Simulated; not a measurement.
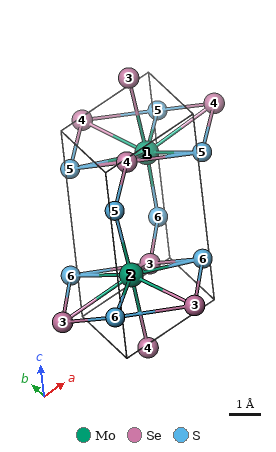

This is the input geometry for a relaxation of crystalline MoSeS (built on the YOF-166 type type). A ball-and-stick model of the cell of the calculation, reduced to other axes, seen slightly off an axis. Lengths and directions refer to the drawn axes.

Case: shaken.

All numbers below come from an electronic-structure code, DFT, PBEsol, plane waves, PAW.

Input
```yaml
crystal:
  lattice:
    - [2.2845290767, 1.3283483338, 5.6012595148]
    - [-2.223212183, 1.327281587, 5.5769275392]
    - [0.029734617, -2.5525200164, 5.5652307362]
  atoms:
    - { symbol: Mo, position: [0.7779725618, 0.7895909948, 0.749239661] }
    - { symbol: Mo, position: [0.2032025926, 0.2342879538, 0.2328568744] }
    - { symbol: Se, position: [0.5832299324, 0.607291082, 0.6226275253] }
    - { symbol: Se, position: [0.3890821954, 0.4020851912, 0.3660445968] }
    - { symbol: S, position: [0.0836985275, 0.0855651755, 0.0819373119] }
    - { symbol: S, position: [0.9142875285, 0.88989767, 0.9211199337] }
kpoints:
  mp_grid: { grid: [4, 4, 4] }
hamiltonian:
  xc: pbesol
scf:
  occupations: { method: fermi_dirac, width: 0.05 }
relax:
  f_tol: 0.01
  cell: {}
  max_steps: 120
```

Launched with:
```bash
dft run input.yaml --threads 2 --pin off --max-ram 2211MiB --backend cpu --events-out ev --progress --plain --runs-dir out
```

Predict the outcome.

Answer. Over 16 accepted moves (19 points after the start) the energy falls by 1.005 eV per cell of the calculation. Largest force component: 1.3 eV/Å at the start, 0.0056 eV/Å at the end. Pressure: −0.52 GPa at the start and 0.01 GPa at the end. The line search rejected the trial step at point 12 of the run, counted from 0. The SCF was repeated twice at an unchanged geometry on a basis and grid sized afresh for the cell, which shifted the energy by 13.8 meV per cell of the calculation at most. S5 moves most relative to the cell: 0.67 Å along [3 2 −3]. Largest moves by element: S 0.67 Å, Mo 0.35 Å, Se 0.22 Å. The volume changes by +3.4 %, with a 4.487 → 4.301 Å (−4.1 %), b 4.488 → 4.301 Å (−4.2 %), c 6.123 → 7.263 Å (+18.6 %), α 69.5° → 63.0°, β 68.9° → 63.0°, γ 60.3° → 62.5°. Near-neighbour distances that change, for instance: S5–S6 2.936 → 4.509 Å, S5–S6 (another image) 3.755 → 2.779 Å, S5–S6 (another image) 3.647 → 2.779 Å, Mo1–Mo2 3.173 → 2.815 Å. Bond angles that change, for instance: Mo1–S5–Mo2 81.5° → 112.5°, Mo1–S5–Mo2 83.1° → 112.5°, Mo1–S6–Mo2 86.7° → 112.5°. The space group (tolerance 0.01 Å) goes from P1 (No. 1) to C2/m (No. 12). Cost: 2.3 min on 2 threads of Arm Neoverse V1, on a shared host, peak memory 0.47 GiB.

The structure at the end:

```xyz
6
Lattice="2.2291 0.5665 6.1303 -2.2324 0.5679 6.1290 -0.0029 -3.0824 6.5767" Properties=species:S:1:pos:R:3 pbc="T T T"
Mo   -0.0260   -1.1697   14.3016
Mo   -0.0228   -0.7589    4.3956
Se   -0.0251   -1.2645   11.6065
Se   -0.0236   -0.6641    7.0907
S    -0.0219    0.1343    2.1818
S    -0.0269   -2.0628   16.5154
```

After the run, drawn alike:

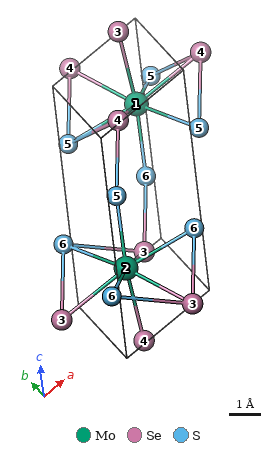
